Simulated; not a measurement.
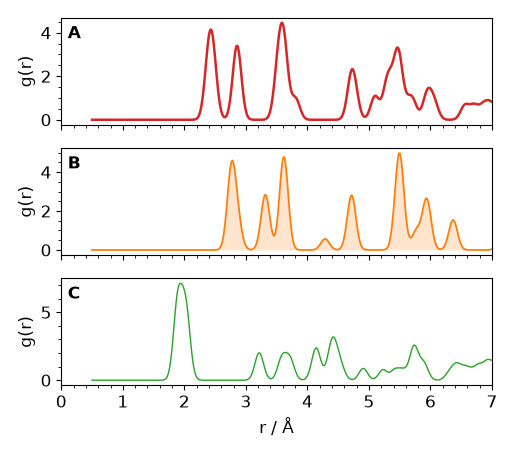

Calculated partial radial distribution functions of Al₂O₃, each distance broadened by a Gaussian of σ = 0.07 Å. Basis of the simulation: the geometry relaxed with the program, DFT PBE, scalar-relativistic, plane waves, PAW; the starting structure was generated, so it need not be a known form of this composition.

```
CELL_PARAMETERS angstrom
4.71699 0.00000 0.00000
-2.35850 4.08504 0.00000
0.00000 0.00000 7.15788
ATOMIC_POSITIONS crystal
Al 0.33333 0.66667 0.96604
Al 0.33333 0.66667 0.36729
O 0.03050 0.66667 0.16667
O 0.33333 0.36383 0.16667
O 0.63617 0.96950 0.16667
Al 0.00000 0.00000 0.29937
Al 0.00000 0.00000 0.70063
O 0.69717 0.00000 0.50000
O 0.00000 0.69717 0.50000
O 0.30283 0.30283 0.50000
Al 0.66667 0.33333 0.63271
Al 0.66667 0.33333 0.03396
O 0.36383 0.33333 0.83333
O 0.66667 0.03050 0.83333
O 0.96950 0.63617 0.83333
```

**The panels are unlabelled. Name the pair for each.**

panel A is O–O (first distance 2.40 Å); panel B is Al–Al (first distance 2.77 Å); panel C is Al–O (first distance 1.90 Å).

**Tabulate the first and second shells, merging distances less than 0.12 Å apart and averaging over sites.**

```json
{"pair": "O–O", "first shell (Å)": "2.40–2.47", "neighbours in it": "4 O per O", "second shell (Å)": "2.86", "neighbours in the second": "4"}
{"pair": "Al–Al", "first shell (Å)": "2.77–2.87", "neighbours in it": "4 Al per Al", "second shell (Å)": "3.32", "neighbours in the second": "3"}
{"pair": "Al–O", "first shell (Å)": "1.90", "neighbours in it": "3 O per Al", "second shell (Å)": "2.03", "neighbours in the second": "3"}
```

Timing: the PBE cell relaxation behind this (5 atoms in its input) needed 11 s of wall time on one thread of Arm Neoverse V1, with a peak memory of 0.31 GiB. The command was `dft run input.yaml --threads 1 --pin off --max-ram 2560MiB --backend cpu --events-out ev --progress --plain --runs-dir out`. The host was shared with other jobs. The program was a development build.
